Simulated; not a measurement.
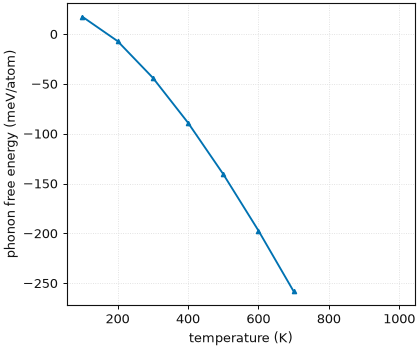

The picture above shows the phonon free energy against temperature for GdSe, space group Fm-3m (No. 225) (cell built by us, not taken from a database).

Starting cell:
```xyz
2
Lattice="0.0000 2.8783 2.8783 2.8783 0.0000 2.8783 2.8783 2.8783 0.0000" Properties=species:S:1:pos:R:3 pbc="T T T"
Gd    2.8783    2.8783    2.8783
Se    0.0000    0.0000    0.0000
```

How it was computed, with an electronic-structure code: plane-wave density functional theory, PAW datasets, Gaussian smearing 0.15 eV: harmonic lattice thermodynamics at fixed volume from displacements in the supercell given. Level: PBEsol, collinear spin. The state reached is ferromagnetic.

- PAW set: soft_2
- wave cutoff: 420 eV
- k mesh of unit cell: 10×10×10
- supercell: (2, 2, 2)

The points at temperature 800 K, 900 K and 1000 K are left out of the plot. What values does the calculation give there?

```csv
temperature (K),phonon free energy (meV/atom)
800,-323
900,-391
1000,-461
```

Limits of the calculation: a metal or a gap under 0.1 eV, low and unstable modes depend on mesh and smearing.

The PBEsol phonon run behind this needed 3.4 min of wall time on 4 threads of Intel Xeon Platinum 8375C (Ice Lake), with a peak memory of 3.3 GiB. The command was `dft run input.yaml --threads 4 --pin off --max-ram 8192MiB --backend cpu --events-out ev --progress --plain --runs-dir out`. The host was shared, and the program was a development build.
